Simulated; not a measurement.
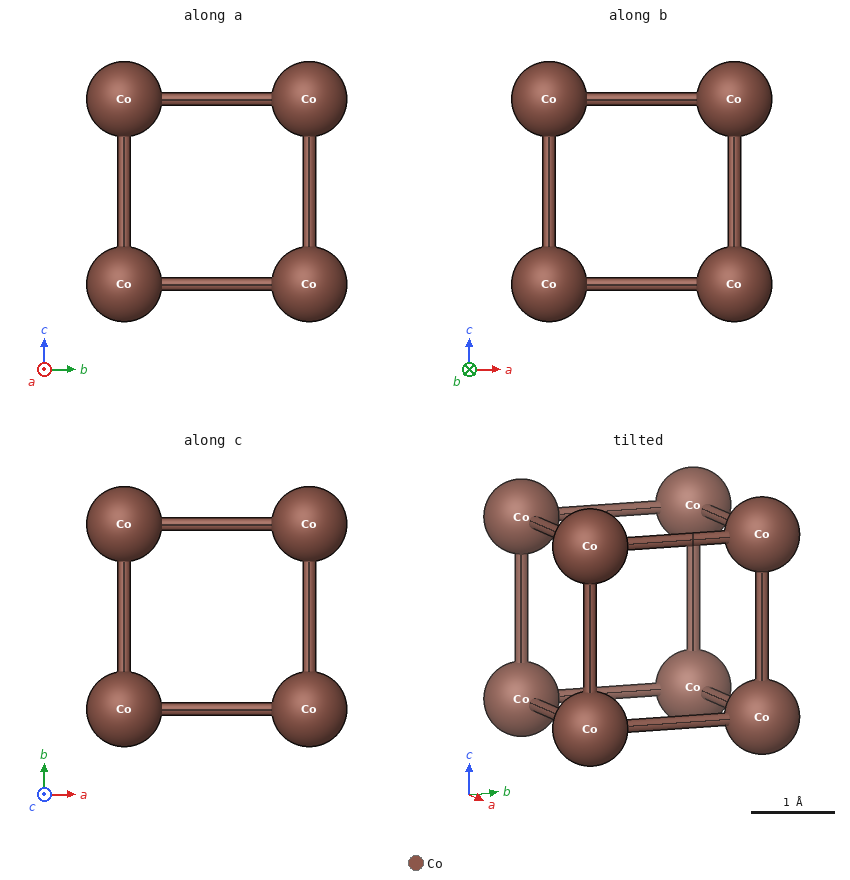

The image is a ball-and-stick drawing of a crystal, viewed along the a axis, along the b axis, along the c axis and slightly off an axis. Atoms at the boundary of the conventional unit cell (the box) are drawn once for each face, edge or corner they touch.

Lattice parameters: a = 2.252 Å, b = 2.252 Å, c = 2.252 Å, α = 90.00°, β = 90.00°, γ = 90.00°. Put a along x and b in the xy plane.

Express the structure as a POSCAR file.

```
Co
1.0
     2.252    0.000    0.000
     0.000    2.252    0.000
     0.000    0.000    2.252
Co
1
Direct
  0.0000 0.0000 0.0000
```

Provenance: a structure type filled with this element by a generator (whether the element takes this form wasn't checked). Earlier steps of the study may have refined or changed the cell and positions. It was the input of a calculation with the program.

The run behind this (2 atoms in its input) took 5.7 s of wall time on 2 threads of Intel Xeon Platinum 8488C (Sapphire Rapids). The host was shared with other jobs. The program was a development build.
